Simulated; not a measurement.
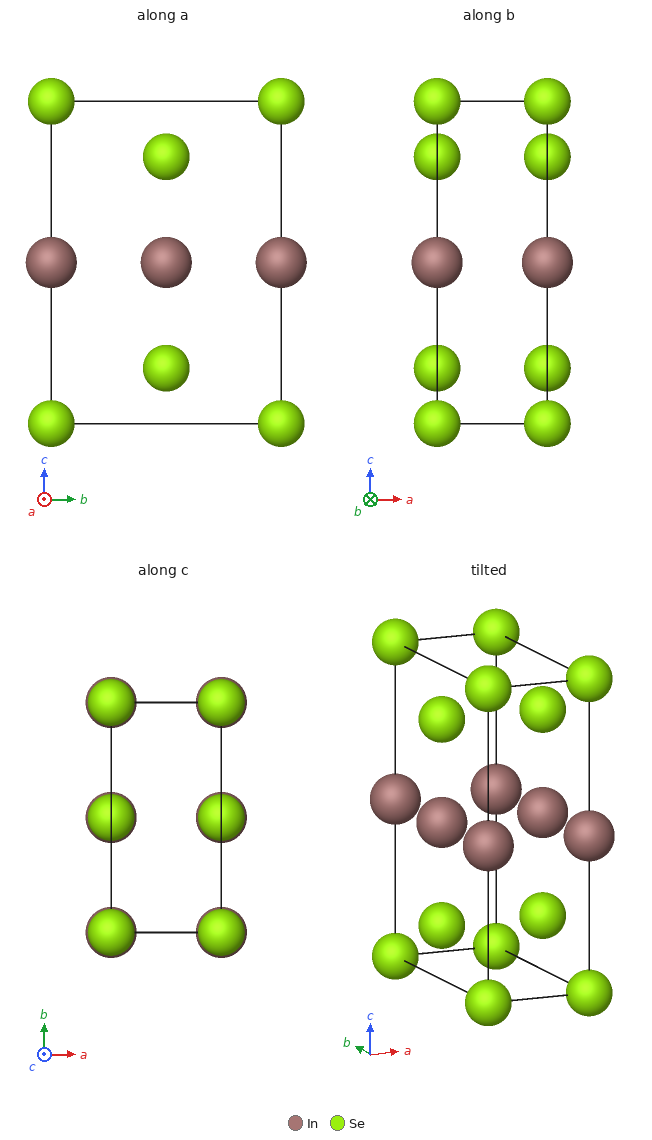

This spheres-only model is shown along the a axis, along the b axis, along the c axis and slightly off an axis. Atoms at the boundary of the conventional unit cell (the box) are drawn once for each face, edge or corner they touch.

Lattice parameters: a = 2.847 Å, b = 5.936 Å, c = 8.318 Å, α = 90.00°, β = 90.00°, γ = 90.00°. Put a along x and b in the xy plane.

**Transcribe the picture into a POSCAR file, with free fractional coordinates to two decimals.**

```
In Se
1.0
     2.847    0.000    0.000
     0.000    5.936    0.000
     0.000    0.000    8.318
In Se
2 3
Direct
  0.00 0.50 0.50
  0.00 0.00 0.50
  0.00 0.50 0.17
  0.00 0.50 0.83
  0.00 0.00 0.00
```

The structure was taken from a random cell made by a generator, so it need not be a real form of the compound. A relaxation with the program, DFT PBE, scalar-relativistic, plane waves, PAW gave the geometry drawn.

A run of the PBE cell relaxation behind this (5 atoms in its input) took 3.7 min on one thread of AMD EPYC 7R13 (Zen 3), with a peak memory of 0.87 GiB. The host was shared with other jobs. The program was a development build.
